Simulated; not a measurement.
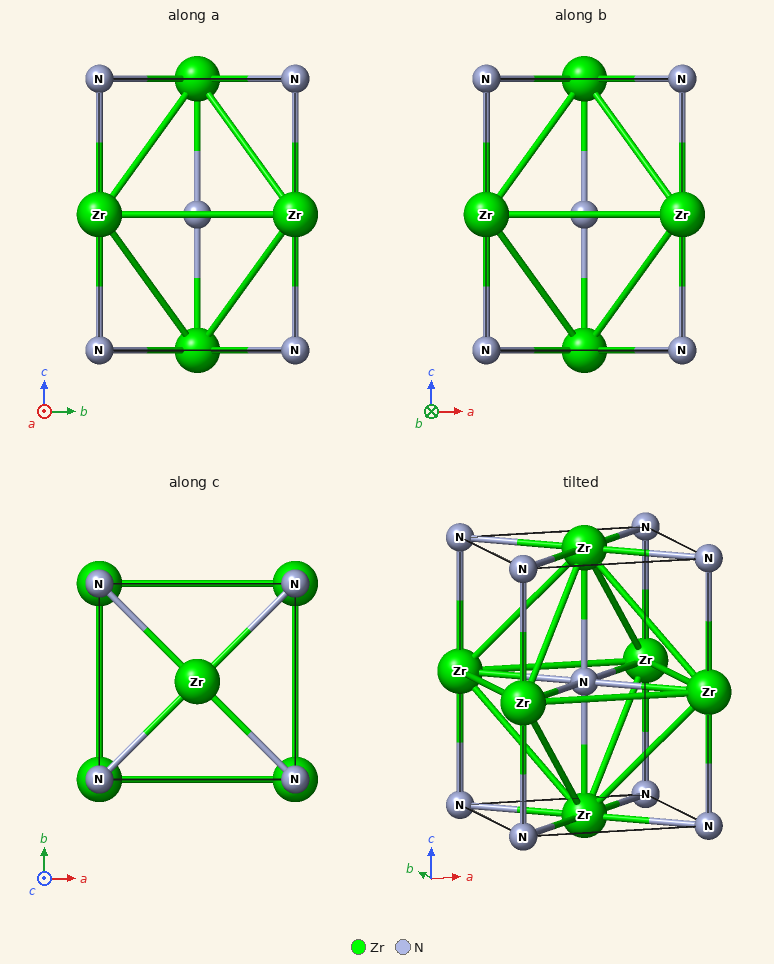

Drawn in the ball-and-stick manner and seen along the a axis, along the b axis, along the c axis and slightly off an axis. The conventional unit cell is drawn as a box.

Lattice parameters: a = 3.219 Å, b = 3.219 Å, c = 4.461 Å, α = 90.00°, β = 90.00°, γ = 90.00°. Put a along x and b in the xy plane.

Question: Reconstruct the structure as a POSCAR file.

Answer:
```
Zr N
1.0
     3.219    0.000    0.000
     0.000    3.219    0.000
     0.000    0.000    4.461
Zr N
2 2
Direct
  0.0000 0.0000 0.5000
  0.5000 0.5000 0.0000
  0.0000 0.0000 0.0000
  0.5000 0.5000 0.5000
```

Its origin is a structure type known for this compound. The cell was then strained or its atoms displaced on purpose. The program was used for an electronic-structure calculation on it.

At this level of theory the cell isn't at rest (compressed, at 6 GPa), so its distances can differ from those at equilibrium, the more so the softer the solid.

The PBEsol single point behind this (2 atoms in its input) took 1.6 s of wall time on 4 threads (processor not recorded). Launch command: `dft run input.yaml --threads 4 --pin off --max-ram 4096MiB --backend cpu --events-out ev --progress --plain --runs-dir out`. The program was a development build.
